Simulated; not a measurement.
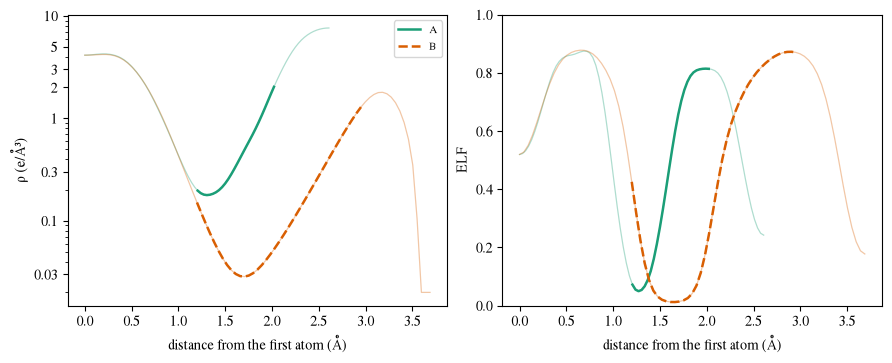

*K3ClO. Valence electron density and ELF along straight lines between neighbouring atoms. Thin, pale parts lie inside the atomic spheres.*

Space group Pm-3m; started from the BaTiO3_123 prototype, which need not be the ambient phase.

The calculation used DFT PBE, scalar-relativistic, plane waves, PAW.

Core electrons are frozen (PAW), and the valence fields are smoothed inside the atomic spheres.

Q: Which curve belongs to which contact (K–Cl and K–O)? The first atom named is at distance zero.

A: Curve A: K–O (2.61 Å): ρ is about 0.18 e/Å³ halfway; the ELF is about 0.05 at the midpoint (an ionic contact with no shared pair). Curve B: K–Cl (3.69 Å): ρ is about 0.03 e/Å³ halfway; the ELF is about 0.05 at the midpoint; a closed-shell, largely ionic contact.

Time and hardware: the PBE cell relaxation behind this (5 atoms in its input) needed 20 s on one thread of Arm Neoverse V1, with a peak memory of 0.43 GiB. The host was shared, so the time is rough. The program was a development build.
